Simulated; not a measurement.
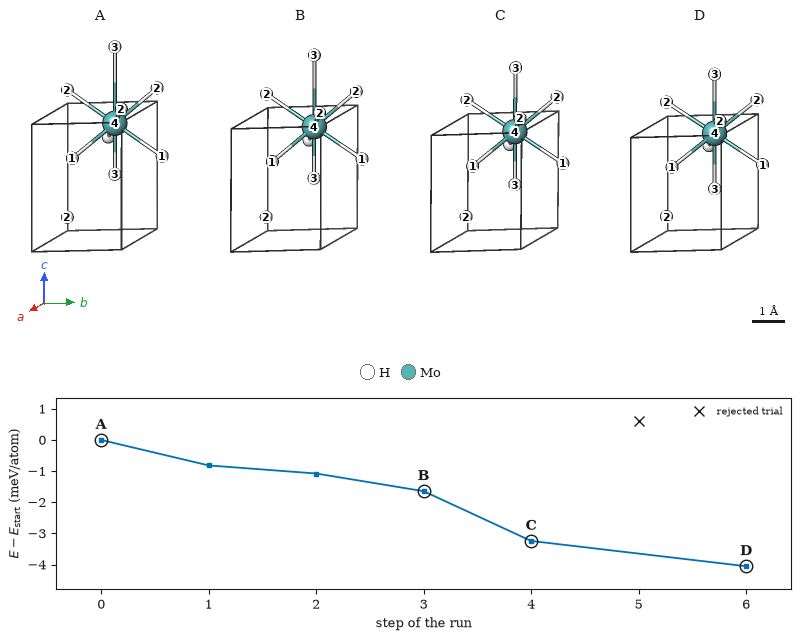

Frames of a relaxation of crystalline MoH3 (a generated structure, set up in P1), marked on the history of the run. Style: ball-and-stick. Shown: the cell of the calculation, slightly off an axis.

These are results of DFT PBE, scalar-relativistic, plane waves, PAW, not measurements. Settings: plane-wave cutoff 420 eV; k-point mesh 18 × 18 × 12; occupations gaussian; smearing width 0.1 eV; no spin polarisation; cell and atoms relaxed; force threshold 0.01 eV/Å; at most 80 steps.

> What happens along the run?

The run was cut off at its time limit before the relaxation converged, so the last structure is only a point on the way. The energy falls by 4.1 meV per atom in 5 accepted moves (6 points after the start). Largest force component: 0.043 eV/Å at the start, 0.045 eV/Å at the end. Pressure: −0.15 GPa at the start and 0.18 GPa at the end. The line search rejected the trial step at point 5 of the run, counted from 0. H3 moves most relative to the cell: 0.23 Å along −c. Largest moves by element: H 0.23 Å, Mo 0.08 Å. The volume changes by −8.3 %, with a 2.866 → 2.921 Å (+1.9 %), b 2.897 → 2.921 Å (+0.8 %), c 4.234 → 3.806 Å (−10.1 %), γ 119.2° → 120.0°. Near-neighbour distances that change, for instance: H3–Mo4 2.541 → 1.967 Å, H3–Mo4 (another image) 1.694 → 1.840 Å, Mo4–Mo4 2.866 → 2.921 Å, Mo4–Mo4 (another image) 2.897 → 2.921 Å. Among the angles between lasting bonds that change: Mo4–H2–Mo4 97.4° → 101.2°, Mo4–H1–Mo4 98.0° → 101.1°. The space group (tolerance 0.01 Å) goes from P1 (No. 1) to P3m1 (No. 156). From step 0 to 3: H3 moves most (0.06 Å), volume −2.9 %, energy −1.6 meV per atom. From step 3 to 4: H3 moves most (0.10 Å), volume −4.1 %, energy −1.6 meV per atom. From step 4 to 6: H3 moves most (0.09 Å), volume −1.5 %, energy −0.8 meV per atom.

| step | E − E(0), meV/atom | largest force component, eV/Å | pressure, GPa | volume, Å³/atom | note |
| --- | --- | --- | --- | --- | --- |
| 0 | 0.00 | 0.0429 | -0.15 | 7.670 |  |
| 1 | -0.82 | 0.0545 | 0.34 | 7.561 |  |
| 2 | -1.08 | 0.0179 | -0.28 | 7.553 |  |
| 3 | -1.64 | 0.0276 | -0.17 | 7.448 |  |
| 4 | -3.24 | 0.0644 | -0.02 | 7.140 |  |
| 5 | 0.61 | 0.0623 | 4.80 | 6.785 | rejected |
| 6 | -4.05 | 0.0450 | 0.18 | 7.032 |  |

Run time: the PBE cell relaxation behind this (4 atoms in its input) was stopped at its time limit after 11 min of wall time on one thread of Intel Xeon at 2.7 GHz, with a peak memory of 1.2 GiB. Command: `dft run input.yaml --threads 1 --pin off --max-ram 2560MiB --backend cpu --events-out ev --progress --plain --runs-dir out`. The host was shared, and the program was a development build.
